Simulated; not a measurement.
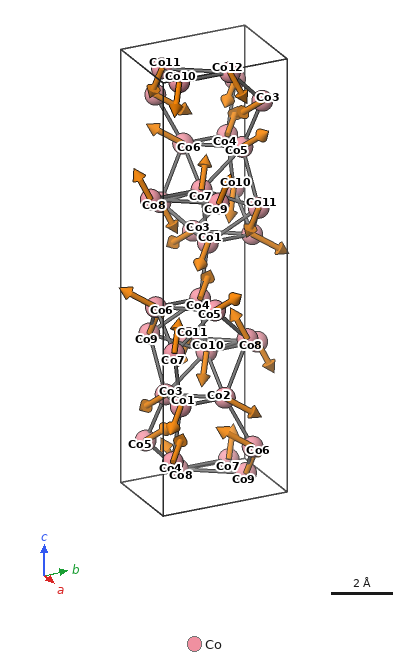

A relaxation of crystalline Co (built on the alpha-boron_166 type) (coarse preliminary run). The starting structure is drawn; orange arrows show the displacements (the part carried along by the change of the cell is left out), 3 times their true length.

Style: ball-and-stick. Shown: the conventional cell (3 times the calculation's cell), slightly off an axis. Lengths and directions refer to the drawn axes.

Case: alpha-boron type (R-3m, No. 166).

All numbers below come from an electronic-structure code, DFT PBEsol, scalar-relativistic, plane waves, PAW.

Input file:
```yaml
crystal:
  lattice:
    - [2.8618342082, 1.6522807505, 4.8805782458]
    - [-2.8618342082, 1.6522807505, 4.8805782458]
    - [0.0, -3.3045615009, 4.8805782458]
  atoms:
    - { symbol: Co, position: [0.01019, 0.65361, 0.01019], spin: 0.35 }
    - { symbol: Co, position: [0.01019, 0.01019, 0.65361], spin: 0.35 }
    - { symbol: Co, position: [0.65361, 0.01019, 0.01019], spin: 0.35 }
    - { symbol: Co, position: [0.98981, 0.34639, 0.98981], spin: 0.35 }
    - { symbol: Co, position: [0.34639, 0.98981, 0.98981], spin: 0.35 }
    - { symbol: Co, position: [0.98981, 0.98981, 0.34639], spin: 0.35 }
    - { symbol: Co, position: [0.22118, 0.6306, 0.22118], spin: 0.63 }
    - { symbol: Co, position: [0.22118, 0.22118, 0.6306], spin: 0.63 }
    - { symbol: Co, position: [0.6306, 0.22118, 0.22118], spin: 0.63 }
    - { symbol: Co, position: [0.77882, 0.3694, 0.77882], spin: 0.63 }
    - { symbol: Co, position: [0.3694, 0.77882, 0.77882], spin: 0.63 }
    - { symbol: Co, position: [0.77882, 0.77882, 0.3694], spin: 0.63 }
basis:
  ecutwfc: 420
kpoints:
  mp_grid: { grid: [6, 6, 6] }
hamiltonian:
  xc: pbesol
scf:
  occupations: { method: gaussian, width: 0.1 }
  lower_state_search: "off"
output:
  forces: true
  stress: true
  eigenvalues: true
  populations: true
magnetization:
  spin_polarized: true
relax:
  adjacent_minimum: "off"
  f_tol: 0.04
  max_steps: 70
  cell: { stress_tol: 0.4 }
```

What did the optimiser do to the structure, and how much energy did it gain?

Answer. The energy falls by 806 meV per atom in 32 accepted moves (39 points after the start). The largest force component goes from 5.7 to 0.0038 eV/Å. The pressure goes from 54.37 to −0.02 GPa. The line search rejected the trial steps at points 15, 19 of the run, counted from 0. At 5 points the geometry stayed and the basis and grid were re-selected for the new cell (energy shift of 26.5 meV per atom at most each time). The largest moves relative to the cell, 0.49 Å, are those of Co1, Co2, Co3, Co4, Co5 and Co6. Co5 goes in a general direction near [2 1 0]. The drawn cell changes as follows: a = b 5.724 → 4.759 Å (−16.8 %), c 14.642 → 23.526 Å (+60.7 %); the volume changes by +11.1 %. Some distances before and after: Co1–Co7 2.095 → 3.741 Å, Co1–Co2 3.683 → 2.324 Å, Co10–Co11 3.380 → 2.469 Å, Co1–Co2 (another image) 2.041 → 2.435 Å. New near contacts form: Co10–Co11 (3.38 → 2.47 Å), Co10–Co12 (3.38 → 2.47 Å), Co11–Co12 (3.38 → 2.47 Å), Co1–Co2 (3.68 → 2.32 Å). Near contacts open: Co1–Co7 (2.10 → 3.74 Å), Co2–Co8 (2.10 → 3.74 Å), Co3–Co9 (2.10 → 3.74 Å), Co4–Co10 (2.10 → 3.74 Å). Among the angles between lasting bonds that change: Co10–Co8–Co11 108.9° → 63.0°, Co4–Co8–Co10 60.1° → 105.6°, Co11–Co1–Co12 107.0° → 63.8°. The space group stays R-3m (No. 166).

Run time: the PBEsol cell relaxation behind this (12 atoms in its input) took 13 min of wall time on 4 threads (processor not recorded). The program was a development build.
